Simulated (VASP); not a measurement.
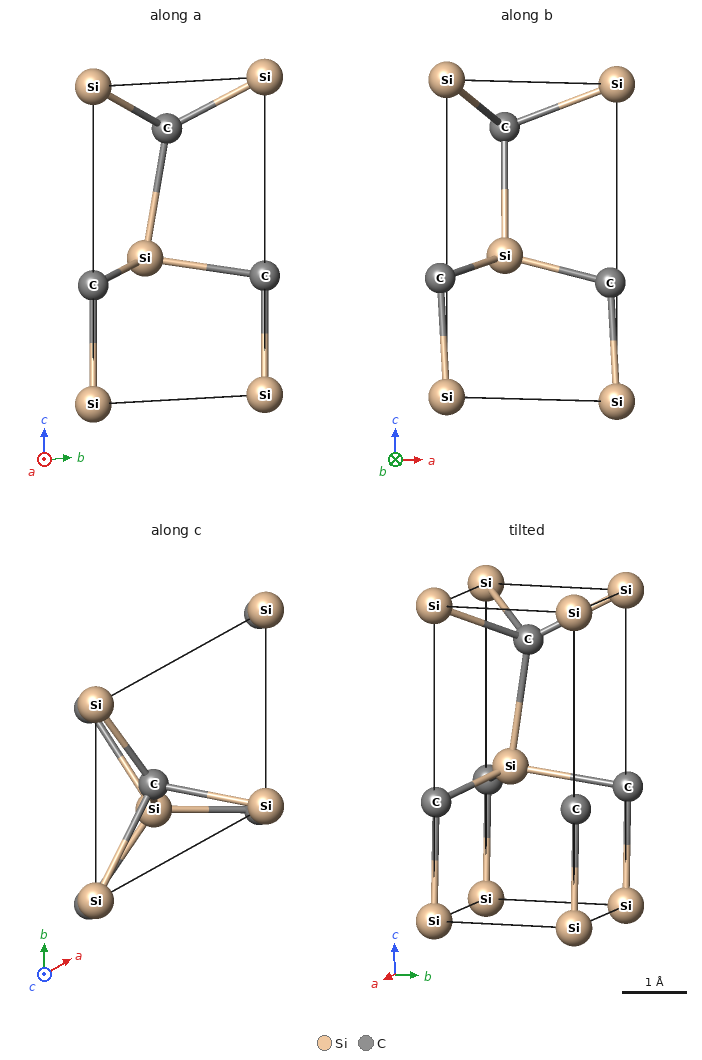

The figure gives a ball-and-stick picture of the atoms, viewed along the a axis, along the b axis, along the c axis and slightly off an axis. The frame is the unit cell; atoms at its boundary are shown with their periodic copies.

Lattice parameters: a = 3.0469 Å, b = 3.0755 Å, c = 4.9727 Å, α = 87.179°, β = 89.976°, γ = 60.977°.

### Transcribe the picture into a CIF in P1 with every atom of the cell, with free fractional coordinates to two decimals.

```cif
data_structure
_symmetry_space_group_name_H-M 'P 1'
_symmetry_Int_Tables_number 1
_cell_length_a 3.0469
_cell_length_b 3.0755
_cell_length_c 4.9727
_cell_angle_alpha 87.179
_cell_angle_beta 89.976
_cell_angle_gamma 60.977
_cell_volume 40.68
loop_
_atom_site_label
_atom_site_type_symbol
_atom_site_fract_x
_atom_site_fract_y
_atom_site_fract_z
_atom_site_occupancy
Si1 Si 0.00 0.00 0.00 1
Si2 Si 0.34 0.30 0.45 1
C1 C 0.96 0.00 0.37 1
C2 C 0.34 0.43 0.86 1
```

Its origin is a structure type filled with these elements by a generator (whether the compound takes this form wasn't checked). Earlier steps of the study may have refined or changed the cell and positions. VASP was used for an electronic-structure calculation on it.

At this level of theory the cell isn't at rest (compressed, at 12 GPa and force components up to 4.6 eV/Å), so its distances can differ from those at equilibrium, the more so the softer the solid.

The PBE single point behind this (4 atoms in its input) needed 27 s of wall time on one MPI rank of Intel Xeon 6975P-C. Command: `mpirun -np 1 vasp_std`. The host was shared with other jobs, which can slow a run.
